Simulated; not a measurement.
# What a change does: geometry relaxation on Ge

System: Ge (Pm-3m, 1 atom in the cell).
Method of run 1: Kohn-Sham DFT of a periodic cell, PBE with D4, built-in PAW, no spin polarisation.

The structure was built on a prototype by a generator; it need not be a known phase. Text and figures count atoms from 1; the logs count them from 0 in places.

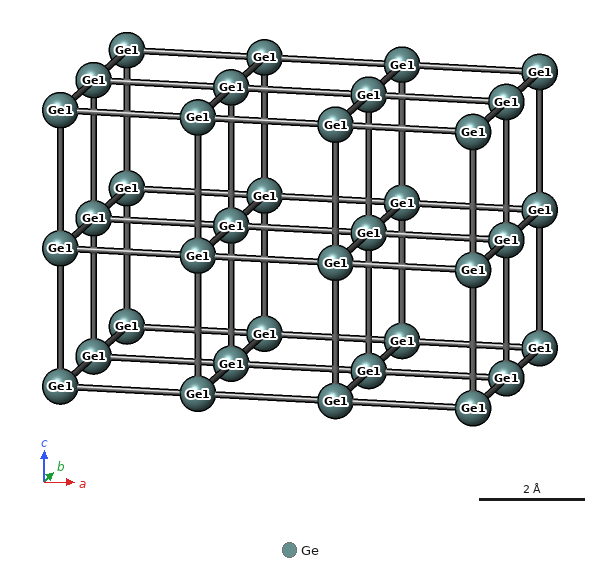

The structure as given in the input (ball-and-stick view of the cell of the calculation, repeated 3 × 2 × 2, seen slightly off an axis; atoms are numbered from 1 in the order of the input). An atom can appear more than once, as a periodic image.

The input, run 1:
```yaml
crystal:
  lattice:
    - [2.71047, 0.0, 0.0]
    - [0.0, 2.71047, 0.0]
    - [0.0, 0.0, 2.71047]
  atoms:
    - { symbol: Ge, position: [0.0, 0.0, 0.0] }
hamiltonian:
  xc: pbe
  pseudopotentials: { kind: paw }
  dispersion: d4
kpoints:
  mp_grid: { grid: [10, 10, 10] }
scf:
  occupations: { method: fermi_dirac, width: 0.05 }
output:
  forces: true
  stress: true
  eigenvalues: true
  write_density: true
  write_potential: true
  elf: true
  volumetric_format: npy
relax:
  f_tol: 0.01
  max_steps: 40
  cell: { stress_tol: 0.05 }
```

Launched with:
```bash
dft run input.yaml --threads 2 --pin off --max-ram 5632MiB --backend cpu --events-out ev --progress --plain --runs-dir out
```

Hardware: 2 threads of Arm Neoverse V2, 24 GiB of memory available, shared host.

Output, shortened to warnings, some set-up lines, iterations and results (run 1):
```
Basis set: ecut = 420 eV, 389 PW (Γ), exchange–correlation on 40×40×40 points (8 copies of the dense FFT grid, shifted against one another)
Symmetry: 48 space group operations
k-points: 56 of 1000
Initial density: superposition of atomic densities (neutral atoms: chi_scale 0, normalization atom), corrected by the library's trained network
[...]
SCF iter   1: F=—  HF=-4295.137444 eV  |F-HF|=—  |Δ(HF+E_count)|=         —  Δρ=8.81e-4  dr2=1.08e-4  ethr=1.77e-3  ⟨swp⟩=5.7  Hψ=3651  notcnv=0
SCF iter   2: F=—  HF=-4295.137322 eV  |F-HF|=—  |Δ(HF+E_count)|=   1.22e-4  Δρ=5.03e-4  dr2=3.28e-5  ethr=7.68e-7  ⟨swp⟩=2.0  Hψ=1415  notcnv=0
SCF iter   3: F=—  HF=-4295.137345 eV  |F-HF|=—  |Δ(HF+E_count)|=   2.32e-5  Δρ=1.79e-4  dr2=3.92e-6  ethr=2.35e-7  ⟨swp⟩=2.0  Hψ=1000  notcnv=0
SCF iter   4: F=—  HF=-4295.137349 eV  |F-HF|=—  |Δ(HF+E_count)|=   4.23e-6  Δρ=4.44e-5  dr2=2.90e-7  ethr=2.80e-8  ⟨swp⟩=3.0  Hψ=1008  notcnv=0
SCF iter   5: F=-4295.137349 eV  HF=-4295.137349 eV  |F-HF|=1.12e-8  |Δ(HF+E_count)|=   3.93e-7  Δρ=6.17e-6  dr2=3.61e-9  ethr=2.07e-9  ⟨swp⟩=2.0  Hψ=1000  notcnv=0
[... 17 lines ...]
SCF iter   3: F=—  HF=-4295.146958 eV  |F-HF|=—  |Δ(HF+E_count)|=   1.87e-8  Δρ=4.84e-6  dr2=1.28e-9  ethr=2.30e-10  ⟨swp⟩=3.0  Hψ=991  notcnv=0
SCF iter   4: F=—  HF=-4295.146958 eV  |F-HF|=—  |Δ(HF+E_count)|=   1.33e-9  Δρ=1.09e-6  dr2=9.83e-11  ethr=9.16e-12  ⟨swp⟩=2.0  Hψ=1006  notcnv=0
SCF iter   5: F=-4295.146958 eV  HF=-4295.146958 eV  |F-HF|=1.82e-12  |Δ(HF+E_count)|=  9.09e-12  Δρ=1.11e-7  dr2=9.15e-13  ethr=1.00e-12  ⟨swp⟩=3.0  Hψ=2348  notcnv=0
SCF 4 converged in 5 iterations: F = -4295.146958 eV  dr2 = 9.15e-13
relax step   4: F+E_penalty+E_count = -4295.14695808 eV  Δ(F+E_penalty+E_count) = +1.715e-4 eV  max|allowed force component| = 0.000e0 eV/Å  Δτ_max = 0.0000 Å  P = +0.004 GPa …
basis re-selected at this cell: Δ(F+E_penalty+E_count) = +1.715e-4 eV, ΔP = +0.006 GPa vs the last step (what re-selecting the basis moved, of the pressure what is left beyond the Pulay correction that the steps carried, after the strain that the cell walked since its last selection, with what the …
SCF converged after 5 iterations
Free energy (F): -4295.146958 eV
Harris-Foulkes:  -4295.146958 eV  (|F-HF|=1.82e-12)
Internal energy: -4295.144710 eV  (E = F + TS)
E sigma→0 (E₀):  -4295.145834 eV
Entropy (-TS):   -0.002248 eV (-2.248 meV/atom)
Fermi energy:    10.679822 eV
--- Per-component energies (eV) ---
  E_band       = -116.851553
  E_kinetic    = 111.060978
  E_local      = -2186.455845  (includes V_loc(G=0)·N_el)
  E_nonlocal   = 416.768944
  E_hartree    = 958.022189
  E_xc         = -75.741252
  E_vxc        = -64.801959  (∫ρ·V_xc dr)
  E_paw        = -2018.001961  (= ΣΔE_a)
  E_vpaw       = -309.468351  (= ΣTr[D̂ρ^β])
  E_aug_tail   = 0.000321  (compensation charges beyond the density's cutoff)
  E_ewald      = -1500.414409
  E_disp       = -0.383676  (pairwise vdW)
  E_smearing   = -0.002248  (= −TS)
  E_closure    = 0.000000  (closes the sum)
  Σ components = -4295.146958   (vs F -4295.146958, Δ=0.00e0)
--- Forces (eV/Å), atoms counted from 1 ---
  atom   1  Ge     0.00000000     0.00000000     0.00000000
  max |Σ_I F_I| component: 1.23e-32 eV/Å
--- Stress (GPa, compression-positive) ---
        0.003663      -0.000000      -0.000000
       -0.000000       0.003663       0.000000
       -0.000000       0.000000       0.003663
  P = ⅓ Tr σ = 0.0037 GPa (0.037 kbar)
--- Relaxed structure (3 steps of the walk, 3 accepted, 1 SCFs on fresh bases) ---
  F+E_penalty+E_count = -4295.14695808 eV   max|allowed force component| = 0.000e0 eV/Å   (the final SCF, on the basis selected at the relaxed cell)
  cell:  # Å, volume = 19.0027 Å³
    - [2.6685265096358903, -2.3111159332646827e-33, 1.0271626370065257e-33]
    - [-2.3111159332646827e-33, 2.6685265096358903, 0.0]
    - [1.0271626370065257e-33, 0.0, 2.6685265096358903]
  atoms:
    - { symbol: Ge, position: [0.0, 0.0, 0.0] }
```

For run 2 the input was changed thus:
```diff
-  dispersion: d4
+  dispersion: d3bjatm
```

What does this change do to the results?

The total energies belong to different models, so their difference says nothing on which is more stable or more accurate. The volume per atom goes from 19.00 to 19.09 Å³. The number of SCF iterations is the same.

Output, shortened to warnings, some set-up lines, iterations and results (run 2):
```
Basis set: ecut = 420 eV, 389 PW (Γ), exchange–correlation on 40×40×40 points (8 copies of the dense FFT grid, shifted against one another)
Symmetry: 48 space group operations
k-points: 56 of 1000
Initial density: superposition of atomic densities (neutral atoms: chi_scale 0, normalization atom), corrected by the library's trained network
[...]
SCF iter   1: F=—  HF=-4295.089907 eV  |F-HF|=—  |Δ(HF+E_count)|=         —  Δρ=8.81e-4  dr2=1.08e-4  ethr=1.77e-3  ⟨swp⟩=5.7  Hψ=3651  notcnv=0
SCF iter   2: F=—  HF=-4295.089785 eV  |F-HF|=—  |Δ(HF+E_count)|=   1.22e-4  Δρ=5.03e-4  dr2=3.28e-5  ethr=7.68e-7  ⟨swp⟩=2.0  Hψ=1415  notcnv=0
SCF iter   3: F=—  HF=-4295.089808 eV  |F-HF|=—  |Δ(HF+E_count)|=   2.32e-5  Δρ=1.79e-4  dr2=3.92e-6  ethr=2.35e-7  ⟨swp⟩=2.0  Hψ=1000  notcnv=0
SCF iter   4: F=—  HF=-4295.089813 eV  |F-HF|=—  |Δ(HF+E_count)|=   4.23e-6  Δρ=4.44e-5  dr2=2.90e-7  ethr=2.80e-8  ⟨swp⟩=3.0  Hψ=1008  notcnv=0
SCF iter   5: F=-4295.089812 eV  HF=-4295.089812 eV  |F-HF|=1.12e-8  |Δ(HF+E_count)|=   3.93e-7  Δρ=6.17e-6  dr2=3.61e-9  ethr=2.07e-9  ⟨swp⟩=2.0  Hψ=1000  notcnv=0
[... 17 lines ...]
SCF iter   3: F=—  HF=-4295.097626 eV  |F-HF|=—  |Δ(HF+E_count)|=   1.49e-8  Δρ=4.25e-6  dr2=9.90e-10  ethr=1.82e-10  ⟨swp⟩=3.0  Hψ=987  notcnv=0
SCF iter   4: F=—  HF=-4295.097626 eV  |F-HF|=—  |Δ(HF+E_count)|=   1.04e-9  Δρ=9.55e-7  dr2=7.50e-11  ethr=7.07e-12  ⟨swp⟩=2.0  Hψ=1006  notcnv=0
SCF iter   5: F=-4295.097626 eV  HF=-4295.097626 eV  |F-HF|=1.82e-12  |Δ(HF+E_count)|=  5.46e-12  Δρ=1.12e-7  dr2=8.98e-13  ethr=1.00e-12  ⟨swp⟩=3.0  Hψ=2346  notcnv=0
SCF 4 converged in 5 iterations: F = -4295.097626 eV  dr2 = 8.98e-13
relax step   4: F+E_penalty+E_count = -4295.09762634 eV  Δ(F+E_penalty+E_count) = +1.494e-4 eV  max|allowed force component| = 0.000e0 eV/Å  Δτ_max = 0.0000 Å  P = -0.010 GPa …
basis re-selected at this cell: Δ(F+E_penalty+E_count) = +1.494e-4 eV, ΔP = +0.005 GPa vs the last step (what re-selecting the basis moved, of the pressure what is left beyond the Pulay correction that the steps carried, after the strain that the cell walked since its last selection, with what the …
SCF converged after 5 iterations
Free energy (F): -4295.097626 eV
Harris-Foulkes:  -4295.097626 eV  (|F-HF|=1.82e-12)
Internal energy: -4295.095319 eV  (E = F + TS)
E sigma→0 (E₀):  -4295.096473 eV
Entropy (-TS):   -0.002307 eV (-2.307 meV/atom)
Fermi energy:    10.609623 eV
--- Per-component energies (eV) ---
  E_band       = -117.773211
  E_kinetic    = 110.989793
  E_local      = -2190.248109  (includes V_loc(G=0)·N_el)
  E_nonlocal   = 416.734238
  E_hartree    = 959.465190
  E_xc         = -75.707206
  E_vxc        = -64.755114  (∫ρ·V_xc dr)
  E_paw        = -2017.977661  (= ΣΔE_a)
  E_vpaw       = -309.424726  (= ΣTr[D̂ρ^β])
  E_aug_tail   = 0.000349  (compensation charges beyond the density's cutoff)
  E_ewald      = -1498.019181
  E_disp       = -0.332733  (pairwise vdW)
  E_smearing   = -0.002307  (= −TS)
  E_closure    = 0.000000  (closes the sum)
  Σ components = -4295.097626   (vs F -4295.097626, Δ=0.00e0)
--- Forces (eV/Å), atoms counted from 1 ---
  atom   1  Ge     0.00000000    -0.00000000    -0.00000000
  max |Σ_I F_I| component: 3.08e-33 eV/Å
--- Stress (GPa, compression-positive) ---
       -0.009727      -0.000000       0.000000
       -0.000000      -0.009727       0.000000
        0.000000       0.000000      -0.009727
  P = ⅓ Tr σ = -0.0097 GPa (-0.097 kbar)
--- Relaxed structure (3 steps of the walk, 3 accepted, 1 SCFs on fresh bases) ---
  F+E_penalty+E_count = -4295.09762634 eV   max|allowed force component| = 0.000e0 eV/Å   (the final SCF, on the basis selected at the relaxed cell)
  cell:  # Å, volume = 19.0940 Å³
    - [2.6727932980465376, 3.851859888774472e-34, -2.5679065925163143e-34]
    - [3.851859888774472e-34, 2.6727932980465376, 0.0]
    - [-2.5679065925163143e-34, 0.0, 2.6727932980465376]
  atoms:
    - { symbol: Ge, position: [0.0, 0.0, 0.0] }
```

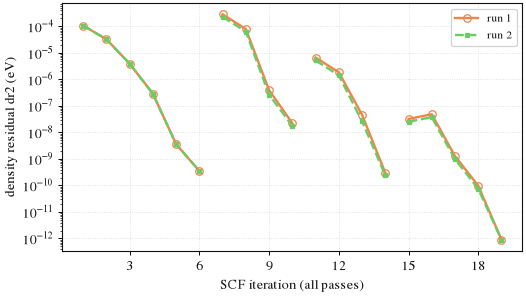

Convergence of the two runs: density residual dr2 against the SCF iteration. A break in a curve parts two SCF passes. Run 1 takes 19 iterations in all, and run 2 takes 19.

The two runs side by side:

```tsv
quantity	run 1	run 2
outcome	converged	converged
free energy per atom (eV)	−4295.1470	−4295.0976
energy per atom, smearing taken to zero (eV)	−4295.1458	−4295.0965
gap on the mesh (eV)	0.00	0.00
pressure (GPa)	0.00	−0.01
volume per atom (Å³)	19.00	19.09
largest force (eV/Å)	0.000	0.000
SCF iterations	19	19
irreducible k-points	56	56
wall time (shared host)	2 s	2 s
```
